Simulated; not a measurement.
## MgO: geometry relaxation (part 2 of 2)

MgO (slab, 2 atoms in the cell); DFT PBE, scalar-relativistic, plane waves, PAW, no spin polarisation; cutoff 420 eV, 12×12×1 k-mesh, Gaussian smearing of 0.02 eV.

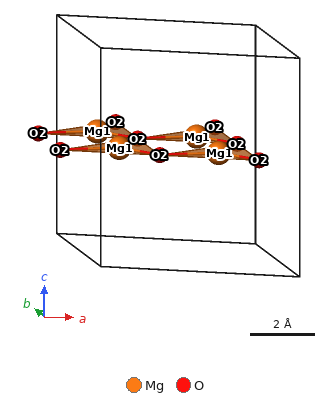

Figure 1. The geometry at step 3 of the log (polyhedral view of the 2 × 2 repeat of the cell, with the vacuum cut short, seen slightly off an axis; polyhedra are completed across the faces of the cell; atoms are numbered from 1 in the order of the input).

## Log, continued
```
Crystal: 2 atoms, lattice volume = 224.677 Å³
iter 1 solved again at ethr=1.20e-7 eV; its pass at ethr=3.10e-3 eV (dr2=1.92e-5 eV) is discarded
SCF iter   1: F=—  HF=-2493.227793 eV  |F-HF|=—  |Δ(HF+E_count)|=         —  Δρ=7.89e-5  dr2=1.66e-5  ethr=1.20e-7  ⟨swp⟩=2.6  Hψ=1613  notcnv=0
preconditioner: auto → none  [insulator: Δε(μ)=3.380 eV  Ē_g=11.746 eV  σ=0.020 eV  W_gap=1.00  n_scr=12 (ndim 8)  ℏωp=7.0 eV  f_vac=0.825  D(μ)=0.00/eV (n_scr^D=0)  ε∞_Penn≈1.4]
SCF iter   2: F=—  HF=-2493.227831 eV  |F-HF|=—  |Δ(HF+E_count)|=   3.87e-5  Δρ=7.48e-5  dr2=9.21e-6  ethr=1.04e-7  ⟨swp⟩=2.0  Hψ=304  notcnv=0
SCF iter   3: F=—  HF=-2493.227829 eV  |F-HF|=—  |Δ(HF+E_count)|=   2.37e-6  Δρ=9.77e-6  dr2=2.23e-7  ethr=5.75e-8  ⟨swp⟩=2.0  Hψ=304  notcnv=0
SCF iter   4: F=—  HF=-2493.227811 eV  |F-HF|=—  |Δ(HF+E_count)|=   1.85e-5  Δρ=5.40e-6  dr2=4.61e-8  ethr=1.40e-9  ⟨swp⟩=2.9  Hψ=342  notcnv=0
SCF iter   5: F=-2493.227811 eV  HF=-2493.227811 eV  |F-HF|=1.19e-10  |Δ(HF+E_count)|=   1.10e-8  Δρ=4.98e-7  dr2=3.26e-10  ethr=5.15e-11  ⟨swp⟩=5.1  Hψ=1165  notcnv=0
SCF 6 converged in 5 iterations: F = -2493.227811 eV  dr2 = 3.26e-10
relax step   6: F+E_penalty+E_count = -2493.22781054 eV  Δ(F+E_penalty+E_count) = -7.743e-5 eV  max|allowed force component| = 1.434e-16 eV/Å  Δτ_max = 0.0000 Å  P = -0.002 N/m  Ω = 224.677 Å³  energy of the carried Pulay correction = +6.224e-5 eV  fix = [c, alpha, beta]  reactions: c -0.000 N/m  (5 SCF iters, dr2 threshold 8.23e-9 eV, accepted)
iter 1 solved again at ethr=5.84e-8 eV; its pass at ethr=3.10e-3 eV (dr2=9.34e-6 eV) is discarded
SCF iter   1: F=—  HF=-2493.227713 eV  |F-HF|=—  |Δ(HF+E_count)|=         —  Δρ=3.60e-6  dr2=4.97e-9  ethr=5.84e-8  ⟨swp⟩=5.7  Hψ=2547  notcnv=0
preconditioner: auto → none  [insulator: Δε(μ)=3.376 eV  Ē_g=11.739 eV  σ=0.020 eV  W_gap=1.00  n_scr=12 (ndim 8)  ℏωp=7.0 eV  f_vac=0.825  D(μ)=0.00/eV (n_scr^D=0)  ε∞_Penn≈1.4]
SCF iter   2: F=—  HF=-2493.227734 eV  |F-HF|=—  |Δ(HF+E_count)|=   2.18e-5  Δρ=1.55e-6  dr2=2.12e-9  ethr=3.11e-11  ⟨swp⟩=3.6  Hψ=528  notcnv=0
SCF iter   3: F=—  HF=-2493.227734 eV  |F-HF|=—  |Δ(HF+E_count)|=  7.38e-10  Δρ=1.02e-6  dr2=4.04e-10  ethr=1.33e-11  ⟨swp⟩=2.1  Hψ=289  notcnv=0
SCF iter   4: F=—  HF=-2493.227734 eV  |F-HF|=—  |Δ(HF+E_count)|=  9.06e-10  Δρ=4.66e-7  dr2=3.73e-10  ethr=2.53e-12  ⟨swp⟩=2.0  Hψ=380  notcnv=0
SCF iter   5: F=-2493.227734 eV  HF=-2493.227734 eV  |F-HF|=7.73e-12  |Δ(HF+E_count)|=  2.50e-11  Δρ=4.22e-8  dr2=1.30e-12  ethr=1.00e-12  ⟨swp⟩=7.6  Hψ=1432  notcnv=0
SCF 7 converged in 5 iterations: F = -2493.227734 eV  dr2 = 1.30e-12
relax step   7: F+E_penalty+E_count = -2493.22773444 eV  Δ(F+E_penalty+E_count) = +7.609e-5 eV  max|allowed force component| = 1.665e-16 eV/Å  Δτ_max = 0.0000 Å  P = -0.003 N/m  Ω = 224.677 Å³  fix = [c, alpha, beta]  reactions: c -0.000 N/m  stress off target by 3.31e-3 N/m on what of the cell is left free  SCF on the basis re-selected at this cell (its energy is not comparable with the rows above)  (5 SCF iters)
```

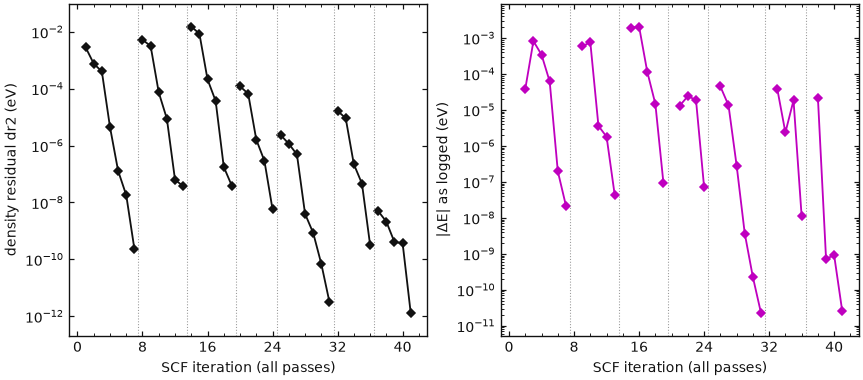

Figure 2. Convergence of the self-consistent field: density residual dr2 and size of the energy change against the SCF iteration. The dotted lines part the SCF passes of the relaxation: geometry steps, rejected trials and re-solves on a re-selected basis. The 7 passes take 5 to 7 iterations each, 41 in all.

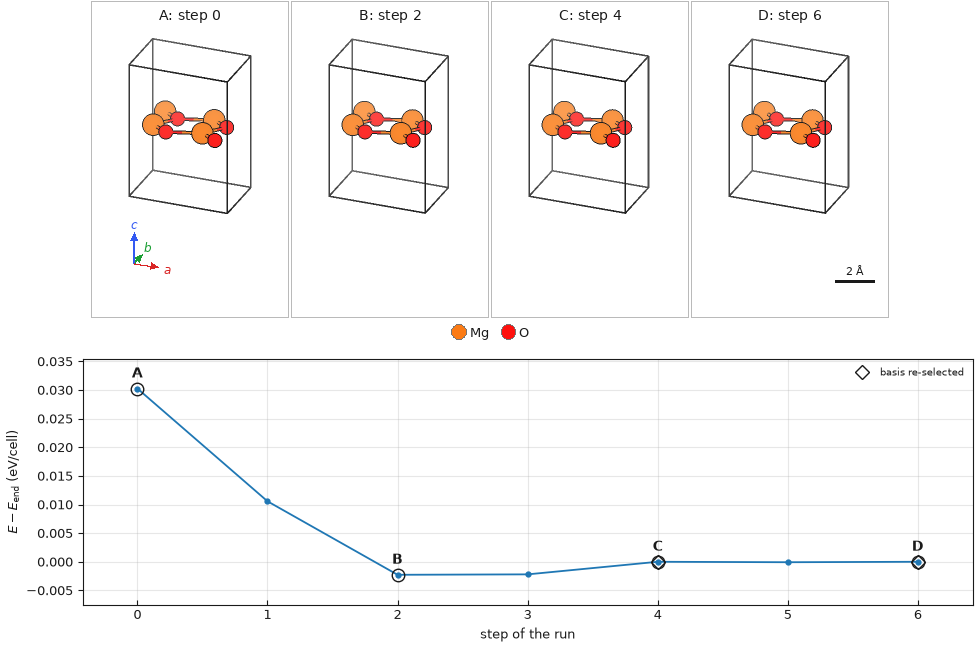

Figure 3. Frames of the relaxation (ball-and-stick view of the 2 × 2 repeat of the cell, with the vacuum cut short, seen slightly off an axis) above the curves, on which the letters mark them (the first geometry is step 0 here and step 1 in the log).

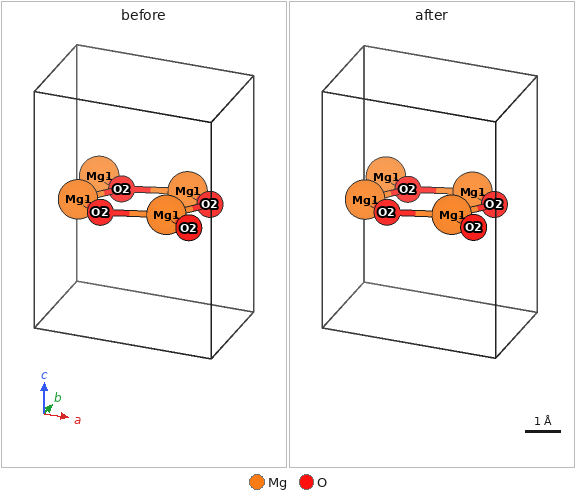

Figure 4. Before (left) and after (right) the relaxation, at one scale (ball-and-stick view of the 2 × 2 repeat of the cell, with the vacuum cut short, seen slightly off an axis). The atoms keep their places relative to the cell (all moves are under 0.005 Å). In the plane the drawn cell goes a 6.740 → 6.603 Å (−2.0 %), b 6.740 → 6.603 Å (−2.0 %). Among the contacts that change: Mg1–O2 1.946 → 1.906 Å. Over 4 geometry steps the energy falls by 30.3 meV per cell of the calculation. All forces vanish by symmetry, so only the cell relaxes. 1 further SCF at an unchanged geometry re-selected the plane-wave basis for the new cell. The energy change given includes the shifts at the re-selections in mid-walk, which come without any move. A last SCF at the same geometry on a re-selected plane-wave basis shifts the energy by +0.1 meV per cell of the calculation. (Atoms are counted from 1 in the order of the input.)

```
basis re-selected at this cell: Δ(F+E_penalty+E_count) = +7.609e-5 eV, ΔP = -0.001 N/m vs the last step (what re-selecting the basis moved, of the pressure what is left beyond the Pulay correction that the steps carried, after the strain that the cell walked since its last selection, with what the two solves' SCF thresholds leave and, on support functions, any second-order correction that the steps lacked; it is no measure of the basis error at this ecutwfc). This SCF's stress stands 3.31e-3 N/m from its target on what of the cell is left free (relax.cell.stress_2d_tol is 2.00e-2 N/m) and its largest allowed force component is 1.67e-16 eV/Å (relax.f_tol is 5.00e-3 eV/Å): within both
SCF converged after 5 iterations
Free energy (F): -2493.227734 eV
Harris-Foulkes:  -2493.227734 eV  (|F-HF|=7.73e-12)
Internal energy: -2493.227734 eV  (E = F + TS)
E sigma→0 (E₀):  -2493.227734 eV
Fermi energy:    -3.847956 eV
--- Per-component energies (eV) ---
  E_band       = -500.990621
  E_kinetic    = 252.303126
  E_local      = -15260.875388  (includes V_loc(G=0)·N_el)
  E_nonlocal   = 143.169180
  E_hartree    = 7279.545136
  E_xc         = -103.615022
  E_vxc        = -132.549408  (∫ρ·V_xc dr)
  E_paw        = -449.812537  (= ΣΔE_a)
  E_vpaw       = -62.130940  (= ΣTr[D̂ρ^β])
  E_aug_tail   = 0.002459  (compensation charges beyond the density's cutoff)
  E_ewald      = 5646.055312
  E_smearing   = -0.000000  (= −TS)
  E_closure    = -0.000000  (closes the sum)
  Σ components = -2493.227734   (vs F -2493.227734, Δ=0.00e0)
--- Forces (eV/Å), atoms counted from 1 ---
  atom   1  Mg     0.00000000    -0.00000000     0.00000000
  atom   2  O     -0.00000000     0.00000000    -0.00000000
  max |Σ_I F_I| component: 2.59e-16 eV/Å
--- 2D stress c σ (N/m, compression-positive) ---
       -0.003314       0.000000       0.000000
        0.000000      -0.003314       0.000000
        0.000000       0.000000       0.000000
  P = ½ c Tr σ = -0.0033 N/m
--- Band table (eV; the first three rows and the last of 19) ---
  k-point 0: bands = ["-77.5798", "-44.4726", "-44.2641", "-44.2641", "-20.8700", "-6.4804", "-5.8611", "-5.8611", "-2.1597", "-0.5240 (-0.5268°)", "0.2008", "0.5788"]
  k-point 1: bands = ["-77.5797", "-44.4724", "-44.2662", "-44.2645", "-20.8420", "-6.4303", "-6.0511", "-5.8768", "-1.9471", "-0.4224 (-0.4248°)", "0.3386", "0.6954"]
  k-point 2: bands = ["-77.5794", "-44.4719", "-44.2719", "-44.2658", "-20.7646", "-6.4991", "-6.2897", "-5.9192", "-1.4015 (-1.4015°)", "-0.1240 (-0.1256°)", "0.7442", "1.0452"]
  k-point 18: bands = ["-77.5779", "-44.4698", "-44.2908", "-44.2804", "-20.3806", "-7.1955", "-7.1217", "-5.5362", "3.1130", "3.4542", "3.6124", "3.9088"]
  ° read free of the cell's end (the report's vacuum.weakly_bound_levels)
--- Relaxed structure (5 steps of the walk, 5 accepted, 2 SCFs on fresh bases) ---
  F+E_penalty+E_count = -2493.22773444 eV   max|allowed force component| = 1.665e-16 eV/Å   (the final SCF, on the basis selected at the relaxed cell)
  cell:  # Å, volume = 224.6770 Å³
    - [3.301608208867517, 1.1233616973223986e-33, 0.0]
    - [-1.6508041044337585, 2.859276582222509, 0.0]
    - [0.0, 0.0, 23.8]
  atoms:
    - { symbol: Mg, position: [0.3333333333333334, 0.6666666666666669, 0.3781512605042018] }
    - { symbol: O, position: [0.6666666666666665, 0.3333333333333334, 0.3781512605042018] }
```

## Trajectory as extended XYZ (Å, eV, eV/Å), 7 frames, from step=1 to step=7
```
2
Lattice="3.3702 0.0000 0.0000 -1.6851 2.9187 0.0000 0.0000 0.0000 23.8000" Properties=species:S:1:pos:R:3:forces:R:3 step=1 energy=-2493.19747
Mg    0.0000    1.9458    9.0000    0.0000   0.0000   0.0000
O     1.6851    0.9729    9.0000    0.0000   0.0000   0.0000
2
Lattice="3.3435 0.0000 0.0000 -1.6718 2.8956 0.0000 0.0000 0.0000 23.8000" Properties=species:S:1:pos:R:3:forces:R:3 step=2 energy=-2493.21717
Mg    0.0000    1.9304    9.0000    0.0000   0.0000   0.0000
O     1.6718    0.9652    9.0000    0.0000   0.0000   0.0000
2
Lattice="3.2991 0.0000 0.0000 -1.6496 2.8571 0.0000 0.0000 0.0000 23.8000" Properties=species:S:1:pos:R:3:forces:R:3 step=3 energy=-2493.23000
Mg    0.0000    1.9048    9.0000    0.0000   0.0000   0.0000
O     1.6496    0.9524    9.0000    0.0000   0.0000   0.0000
2
Lattice="3.3030 0.0000 0.0000 -1.6515 2.8605 0.0000 0.0000 0.0000 23.8000" Properties=species:S:1:pos:R:3:forces:R:3 step=4 energy=-2493.22993
Mg    0.0000    1.9070    9.0000    0.0000   0.0000   0.0000
O     1.6515    0.9535    9.0000    0.0000   0.0000   0.0000
2
Lattice="3.3030 0.0000 0.0000 -1.6515 2.8605 0.0000 0.0000 0.0000 23.8000" Properties=species:S:1:pos:R:3:forces:R:3 step=5 energy=-2493.22773
Mg    0.0000    1.9070    9.0000    0.0000   0.0000   0.0000
O     1.6515    0.9535    9.0000    0.0000   0.0000   0.0000
2
Lattice="3.3016 0.0000 0.0000 -1.6508 2.8593 0.0000 0.0000 0.0000 23.8000" Properties=species:S:1:pos:R:3:forces:R:3 step=6 energy=-2493.22781
Mg    0.0000    1.9062    9.0000    0.0000   0.0000   0.0000
O     1.6508    0.9531    9.0000    0.0000   0.0000   0.0000
2
Lattice="3.3016 0.0000 0.0000 -1.6508 2.8593 0.0000 0.0000 0.0000 23.8000" Properties=species:S:1:pos:R:3:forces:R:3 step=7 energy=-2493.22773
Mg    0.0000    1.9062    9.0000    0.0000   0.0000   0.0000
O     1.6508    0.9531    9.0000    0.0000   0.0000   0.0000
```

The run was set up as follows.

## The input
```yaml
crystal:
  lattice:
    - [3.370224, 0.0, 0.0]
    - [-1.685112, 2.9187, 0.0]
    - [0.0, 0.0, 18.0]
  atoms:
    - { symbol: Mg, position: [0.33333333, 0.66666667, 0.5] }
    - { symbol: O, position: [0.66666667, 0.33333333, 0.5] }
  periodic: [true, true, false]
basis:
  ecutwfc: 420
kpoints:
  mp_grid: { grid: [12, 12, 1] }
hamiltonian:
  xc: pbe
scf:
  occupations: { method: gaussian, width: 0.02 }
output:
  forces: true
  stress: true
  eigenvalues: true
relax:
  adjacent_minimum: "off"
  f_tol: 0.005
  max_steps: 80
  cell: { stress_2d_tol: 0.02 }
```

Command:
```bash
dft run input.yaml --threads 4 --pin off --max-ram 11264MiB --backend cpu --events-out ev --progress --plain --runs-dir out
```

## Results in brief

| quantity | value |
| --- | --- |
| outcome | converged |
| electrons treated | 16 |
| free energy | −2493.2277 eV |
| Fermi energy | −3.848 eV |
| gap on the k-point mesh | 3.38 eV |
| final volume | 224.68 Å³ |
| largest force (length of the vector) at the end | under 0.001 eV/Å |
| hardware | 4 threads of Arm Neoverse V1, 24 GiB of memory available, shared host |
| wall time | 11 s (CPU time 39 s) |
| peak memory | 0.5 GiB |
